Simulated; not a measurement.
Structure (in its standard cell), the input geometry of an electronic-structure calculation (not necessarily at equilibrium); the starting structure was generated, so it need not be a known form of this composition:

```
CELL_PARAMETERS angstrom
7.37474 0.00000 0.00000
0.00000 7.37474 0.00000
0.00000 0.00000 7.37474
ATOMIC_POSITIONS crystal
Te 0.75000 0.75000 0.75000
Te 0.00000 0.50000 0.00000
Te 0.75000 0.25000 0.25000
Te 0.00000 0.00000 0.50000
Te 0.25000 0.75000 0.25000
Te 0.50000 0.50000 0.50000
Te 0.25000 0.25000 0.75000
Te 0.50000 0.00000 0.00000
```

Q: Predict the [110] zone-axis pattern (200 kV, kinematic, B = 0.8 Å²).

A: The spots form a centred rectangular net with both shortest vectors at d = 4.26 Å, 70.5° apart. They are -1 1 -1 and -1 1 1. The pattern has symmetry 2mm. The lattice centring (F) removes all reflections that break h + k = 2n, h + l = 2n; a screw axis and a glide plane both extinguish reflections such as 0 0 2; reflections such as 2 -2 -2, 2 -2 2, 4 -4 -2 are allowed by the space group but vanish because the atoms sit on special positions.

Strongest reflections with d > 1.31 Å, one of each family (|F|² from tabulated Gaussian fits of the electron scattering factors, times a small damping for the curvature of the Ewald sphere):

```tsv
hkl	d (Å)	I (strongest = 100)
2 -2 0	2.607	100
1 -1 1	4.258	94
0 0 4	1.844	50
1 -1 3	2.224	37
2 -2 4	1.505	31
3 -3 1	1.692	21
```

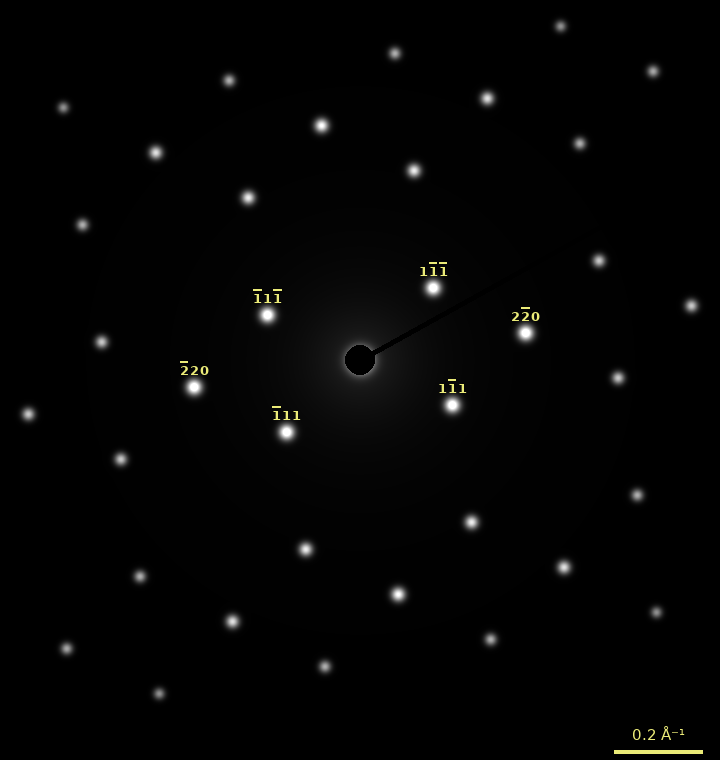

Calculated pattern, seen from the source side with [110] pointing towards the source.

Time and hardware: the run behind this (2 atoms in its input) needed 2 s of wall time on 2 threads of Intel Xeon Platinum 8488C (Sapphire Rapids). Launch command: `dft run input.yaml --threads 2 --pin off --max-ram 5120MiB --backend cpu --events-out ev --progress --plain --runs-dir out`. The host was shared with other jobs. The program was a development build.
